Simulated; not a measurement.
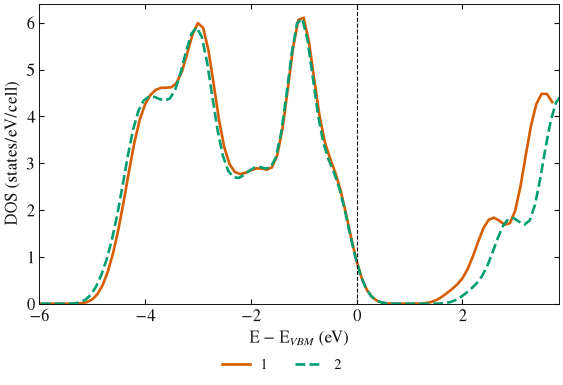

Total densities of states of SrTiO$_{3}$ (cubic perovskite type before straining), space group P4/mmm (No. 123), 5 atoms in the cell, relaxed with r2SCAN, then under +2 % epitaxial xy strain (a = 3.985 Å, c = 3.862 Å (tetragonal axes)), by two methods on the same cell. The DOS curves are built from the levels of the k mesh with Gaussians 0.55 eV wide, which also blur the band edges; ripples of that width can come from the mesh. Each is counted from its own valence-band top.

Question: Which curve is which? The methods: r2SCAN, PBE.

Answer: 1 is PBE; 2 is r2SCAN. PBE gives a gap of 1.78 eV and r2SCAN gives a gap of 2.15 eV.

Settings. PBE: built-in PAW set, no spin polarisation, no spin-orbit coupling, 6×6×6 k mesh, 420 eV cutoff, Fermi-Dirac smearing of 0.02 eV. r2SCAN: built-in PAW set, no spin polarisation, no spin-orbit coupling, 6×6×6 k mesh, 500 eV cutoff, fixed occupations.

Gaps are the smallest over all k points computed. The cell is at −1 GPa in PBE and −5 GPa in r2SCAN. LDA, GGA and most meta-GGA functionals understate gaps. The cell was built by a generator and needn't be a form met in nature. r2SCAN: the PAW data sets were made with another functional.

Wall-clock times with 5 atoms in the input: PBE single point, 1.6 s; r2SCAN single point, 4.7 s. They ran on 2 threads of AMD EPYC 7R13 (Zen 3). The times give a sense of scale, and aren't a controlled comparison. The hosts were shared, so the times are rough. The program was a development build.
